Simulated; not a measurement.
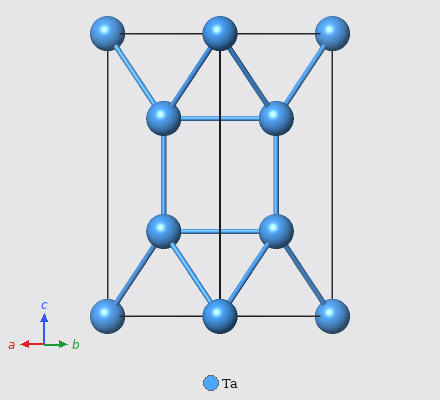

Ta (P4/mmm, No. 123): the geometry relaxed with the program, DFT PBE, scalar-relativistic, plane waves, PAW; the starting structure was generated, so it need not be a known form of this composition.

```
CELL_PARAMETERS angstrom
3.90591 0.00000 0.00000
0.00000 3.90591 0.00000
0.00000 0.00000 6.94653
ATOMIC_POSITIONS crystal
Ta 0.50000 0.00000 0.30026
Ta 0.00000 0.50000 0.69974
Ta 0.00000 0.50000 0.30026
Ta 0.50000 0.00000 0.69974
Ta 0.00000 0.00000 0.00000
```

Question: What will a projected-potential map along [110] show? Computed as the sum of neutral-atom potentials (tabulated electron scattering factors, B = 0.5 Å²) projected along the beam and smoothed by 0.25 Å; brighter is more positive.

Answer: The columns repeat on a rectangular net of 2.76 × 6.95 Å (plane group p2mm). The brightest columns hold 2 Ta per repeat; in falling brightness follow 1 Ta (about 50 %). Brightness is counted from the darkest point of the image. The closest visible columns (Ta and Ta) are 2.50 Å apart in projection. Along the beam the structure repeats every 5.52 Å (by the cell; the image doesn't show it).

| column | atoms along the beam per repeat | peak brightness |
| --- | --- | --- |
| Ta | 2 Ta | 100 % |
| Ta | 1 Ta | 50 % |

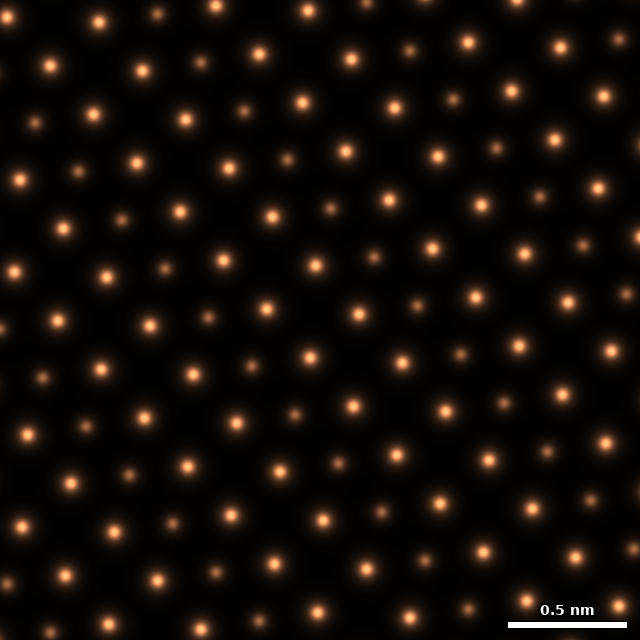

The simulated image.

The PBE cell relaxation behind this (5 atoms in its input) took 4 min of wall time on one thread (processor not recorded). The program was a development build.
